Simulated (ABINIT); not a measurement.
# ZrB (Cmmm) in ABINIT: phonons with PBE+D3(BJ)

Aim: the phonons of ZrB with PBE+D3(BJ).

Program: ABINIT 10.8.3 (patched build). These are calculated values, not measurements. Logs are shortened: lines on timing, memory, paths and dates and some standing lists are left out, and cuts for length are marked. The log counts tension as positive stress, the text compression.

## 1. The structure

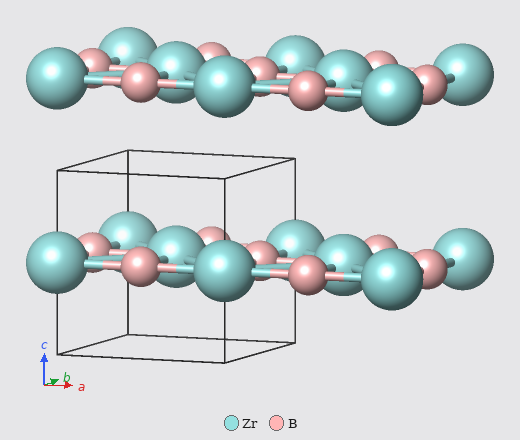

The structure, seen slightly off an axis (zirconium light teal, boron pink).

The cell was built by a generator and needn't be a form met in nature.

## 2. Phonons, PBE+D3(BJ)

File run.abi:

```
# Datasets
ndtset 2

# Pseudopotentials
pp_dirpath "./"
pseudos "Zr.GGA_PBE-JTH.xml, B.GGA_PBE-JTH.xml"

# Structure
acell 5.2744318895 5.2744318895 7.5852579198
rprim
     0.7027433719    -0.7114434294     0.0000000000
     0.7027433719     0.7114434294     0.0000000000
     0.0000000000     0.0000000000     1.0000000000
ntypat 2
znucl 40 5
natom 2
typat 1 2
chkprim 0
chksymtnons 0
tolsym 1.0e-6
xred
            0.0            0.0            1/2
            1/2            1/2            1/2

# Plane-wave basis
ecut 17.0
pawecutdg 34.0
pawxcdev 0
pawovlp 30

# k points
ngkpt 8 8 6
nshiftk 1
shiftk 0.0 0.0 0.0

# Exchange and correlation
ixc 11
vdw_xc 7

# Bands and occupations
nband 16
occopt 3
tsmear 0.05 eV

# SCF cycle
nstep 80

# Output
prteig 0
prtebands 0
prtwf 0
prtden 0
prtpot 0

# Dataset 1: ground state
kptopt1 1
tolvrs1 1.0e-11
prtwf1 1
tolwfr1 1.0e-14
nbdbuf1 4
nline1 6

# Dataset 2: response at q = 0 to atomic displacements
rfphon2 1
rfatpol2 1 2
rfdir2 1 1 1
getwfk2 1
kptopt2 2
nqpt2 1
qpt2 0.0 0.0 0.0
tolvrs2 1.0e-8
```

File mrgddb.in:

```
merged_DDB
ZrB
2
runo_DS1_DDB
runo_DS2_DDB
```

File anaddb.abi:

```
ddb_filepath "merged_DDB"
output_file "anaddb.abo"
outdata_prefix "ana"
asr 2
chneut 0
dipdip 0
dieflag 0
enunit 0
eivec 1
nph1l 1
qph1l 0.0 0.0 0.0 1.0
```

Potentials or basis: JTH PAW PBE v2.0.

The run is started by

```bash
> abinit run.abi > log 2>&1
> mrgddb < mrgddb.in > mrgddb.log 2>&1
> anaddb anaddb.abi > anaddb.log 2>&1
```

run.abo:

```text
.Version 10.8.3 of ABINIT
 DATASET    1 : space group Cm m m (# 65); Bravais oC (1-face-center ortho.)
================================================================================
 Values of the parameters that define the memory need for DATASET  1.
     intxc =       0    ionmov =       0      iscf =      17    lmnmax =      18
     lnmax =       6     mgfft =      30  mpssoang =       3    mqgrid =    3001
     natom =       2  nloc_mem =       2    nspden =       1   nspinor =       1
    nsppol =       1      nsym =       8    n1xccc =       1    ntypat =       2
    occopt =       3   xclevel =       2
       mpw =         724          nfft =       12000          nkpt =          84
 PAW method is used; the additional fine FFT grid is defined by:
   mgfftf=        40    nfftf =     36000
================================================================================
================================================================================

 DATASET    2 : space group Cm m m (# 65); Bravais oC (1-face-center ortho.)
================================================================================
 Values of the parameters that define the memory need for DATASET  2 (RF).
     intxc =       0      iscf =       7    lmnmax =      18     lnmax =       6
     mgfft =      30  mpssoang =       3    mqgrid =    3001     natom =       2
  nloc_mem =       2    nspden =       1   nspinor =       1    nsppol =       1
      nsym =       8    n1xccc =       1    ntypat =       2    occopt =       3
   xclevel =       2
      nfft =       12000          nkpt =         196
================================================================================
================================================================================

--------------------------------------------------------------------------------
------------- Echo of variables that govern the present computation ------------
--------------------------------------------------------------------------------
 -outvars: echo values of preprocessed input variables --------
            acell      5.2744318895E+00  5.2744318895E+00  7.5852579198E+00 Bohr
              amu      9.12240000E+01  1.08110000E+01
          chkprim           0
      chksymtnons           0
             ecut      1.70000000E+01 Hartree
           getwfk1          0
           getwfk2          1
             iscf1         17
             iscf2          7
                       outvar_i_n : Printing only first  50 k-points.
              ixc          11
           jdtset        1    2
                       outvar_i_n : Printing only first  50 k-points.
           kptopt1          1
           kptopt2          2
         kptrlatt        8    0    0      0    8    0      0    0    6
          kptrlen      4.21954551E+01
            natom           2
            nband1         16
            nband2         16
           nbdbuf1          4
           nbdbuf2          2
           ndtset           2
            ngfft          20      20      30
[... 285 lines left out ...]
         ecut(hartree)=     17.000   => boxcut(ratio)=   2.04314

 Fine grid specifications (used for densities):

 getcut: wavevector=  0.0000  0.0000  0.0000  ngfft=  30  30  40
         ecut(hartree)=     34.000   => boxcut(ratio)=   2.00902
--------------------------------------------------------------------------------

 ==>  initialize data related to q vector <==

 The list of irreducible perturbations for this q vector is:
    1)    idir= 1    ipert=   1
    2)    idir= 3    ipert=   1
    3)    idir= 1    ipert=   2
    4)    idir= 3    ipert=   2

================================================================================

 The perturbation idir=   2  ipert=   1 is
 symmetric of a previously calculated perturbation.
 So, its SCF calculation is not needed.

 The perturbation idir=   2  ipert=   2 is
 symmetric of a previously calculated perturbation.
 So, its SCF calculation is not needed.

--------------------------------------------------------------------------------
 Perturbation wavevector (in red.coord.)   0.000000  0.000000  0.000000
 Perturbation : displacement of atom   1   along direction   1
 Found     2 symmetries that leave the perturbation invariant.
 symkpt : the number of k-points, thanks to the symmetries,
 is reduced to   136 .
[... 178 lines left out ...]
 2DEtotal=   -0.3713337171E+01 Ha. Also 2DEtotal=   -0.101045052023E+03 eV
    (2DErelax=   -1.2642079693E+02 Ha. 2DEnonrelax=    1.2270745976E+02 Ha)
    (  non-var. 2DEtotal :   -3.7133311667E+00 Ha)

================================================================================

 ---- first-order wavefunction calculations are completed ----

 ==> Compute Derivative Database <==

  Dynamical matrix, in cartesian coordinates,
   if specified in the inputs, asr has been imposed
     j1       j2             matrix element
  dir pert dir pert     real part    imaginary part

   1    1   1    1         0.3383285278         0.0000000000
   1    1   1    2        -0.3383285278         0.0000000000

   2    1   2    1         0.3124402454         0.0000000000
   2    1   2    2        -0.3124402454         0.0000000000
[... 10 lines left out ...]
   3    2   3    1         0.0645417500         0.0000000000
   3    2   3    2        -0.0645417500         0.0000000000

  Phonon wavevector (reduced coordinates) :  0.00000  0.00000  0.00000
 Phonon energies in Hartree :
  -1.913936E-03  0.000000E+00  0.000000E+00  0.000000E+00  4.211051E-03
   4.382040E-03
 Phonon frequencies in cm-1    :
  -4.200604E+02  0.000000E+00  0.000000E+00  0.000000E+00  9.242188E+02
   9.617465E+02

== END DATASET(S) ==============================================================
================================================================================

 -outvars: echo values of variables after computation  --------
            acell      5.2744318895E+00  5.2744318895E+00  7.5852579198E+00 Bohr
           etotal1    -5.0201495036E+01
           etotal2    -3.7133371711E+00
            fcart1    -0.0000000000E+00 -0.0000000000E+00 -0.0000000000E+00
                      -0.0000000000E+00 -0.0000000000E+00 -0.0000000000E+00
            fcart2     0.0000000000E+00  0.0000000000E+00  0.0000000000E+00
                       0.0000000000E+00  0.0000000000E+00  0.0000000000E+00
            rprim      7.0274337190E-01 -7.1144342940E-01  0.0000000000E+00
                       7.0274337190E-01  7.1144342940E-01  0.0000000000E+00
                       0.0000000000E+00  0.0000000000E+00  1.0000000000E+00
           strten1    -3.7413866782E-03 -3.6984873210E-03  1.2466112982E-04
                       0.0000000000E+00  0.0000000000E+00  0.0000000000E+00
           strten2     0.0000000000E+00  0.0000000000E+00  0.0000000000E+00
                       0.0000000000E+00  0.0000000000E+00  0.0000000000E+00
           xangst      0.0000000000E+00  0.0000000000E+00  2.0069728136E+00
                       1.9614334586E+00  0.0000000000E+00  2.0069728136E+00
             xred      0.0000000000E+00  0.0000000000E+00  5.0000000000E-01
                       5.0000000000E-01  5.0000000000E-01  5.0000000000E-01
 Calculation completed.
```

anaddb.abo:

```text
.Version 10.8.3 of ANADDB
================================================================================

 -outvars_anaddb: echo values of input variables ----------------------

 Miscellaneous information :
       eivec         1
[... 84 lines left out ...]
  1.0 -1.0 -1.0  1.0  1.0 -1.0 -1.0  1.0
 Symmetry characters of vibration mode #   2
       degenerate with vibration modes #   3 to    4
  3.0 -3.0 -1.0  1.0 -1.0  1.0 -1.0  1.0
 Symmetry characters of vibration mode #   5
  1.0 -1.0  1.0 -1.0 -1.0  1.0 -1.0  1.0
 Symmetry characters of vibration mode #   6
  1.0 -1.0 -1.0  1.0 -1.0  1.0  1.0 -1.0

================================================================================

 anaddb : the run completed successfully.
```

It took 3.6 min on 1 thread of Arm Neoverse V1, shared host; peak memory 0.32 GiB.

What came out:

- Free energy: -1366.0523 eV
- Pressure: 71.7 GPa
- Band gap on the k mesh: none (metal or under the smearing width)
- Highest phonon frequency at Γ: 962 cm⁻¹
- Most unstable mode: 420i cm⁻¹

Stress tensor (GPa, compression positive):
```
110.08   0.00   0.00
  0.00 108.81   0.00
  0.00   0.00  -3.67
```

Phonon frequencies in cm⁻¹ (negative: imaginary):
```tsv
q point	frequencies
(0.000, 0.000, 0.000)	-420 0 0 0 924 962
```

Caveat: the mesh is coarse for a metal's response; some modes are imaginary; the cell is more than 3 GPa from zero pressure, which shifts response properties; a pressure of tens of GPa on the cell as given is suspect, and the run, the potentials or the cell itself is likely at fault; the atomic spheres overlap.
